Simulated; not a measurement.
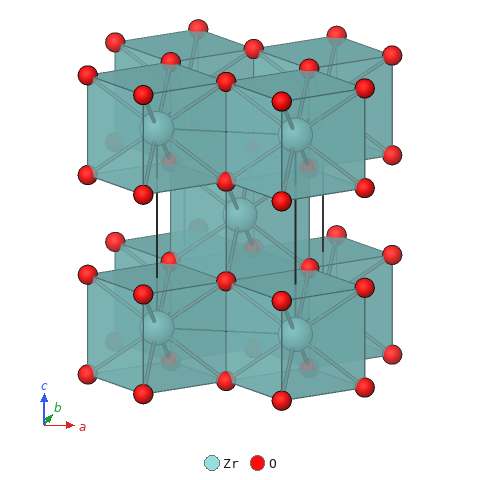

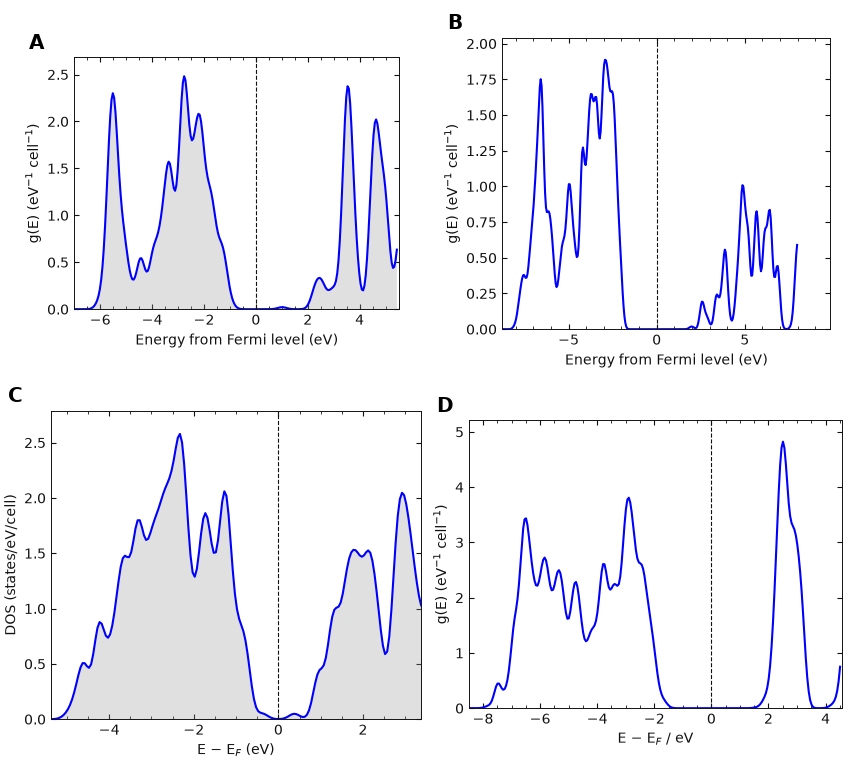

The first picture shows a structure, the second four computed total densities of states of different materials (energies from the Fermi level, put mid-gap where there is a gap; curves built from the levels of the k mesh are broadened by Gaussians of 0.3 to 0.4 eV). The structure was calculated with DFT, PBE, plane waves, PAW, no spin polarisation.

**Which plot belongs to the structure shown?**

D. The structure is ZrO$_{2}$, space group I4/mmm (No. 139), 3 atoms in the cell, fluorite type, epitaxial (xy) strain −2.0%, and the calculation gives a gap of 3.2 eV. The others: A is ZnSe, space group F-43m, 2 atoms in the cell, zincblende type, hydrostatic strain +3.0% (HSE06, gap 2.0 eV); B is AlN, space group F-43m, 2 atoms in the cell, zincblende type, hydrostatic strain −1.0% (r2SCAN, gap 4.0 eV); C is PbSe, space group I4/mmm (No. 139), 2 atoms in the cell, rocksalt type, epitaxial (xy) strain +2.0% (r2SCAN, gap 0.8 eV).

Timing: 4 timed runs behind this (inputs of 2 to 3 atoms) took 0.9 to 26 s of wall time each, on 2 threads of AMD EPYC 7R13 (Zen 3), plus one NVIDIA H100 GPU for one of the runs. The hosts were shared, and the program was a development build.
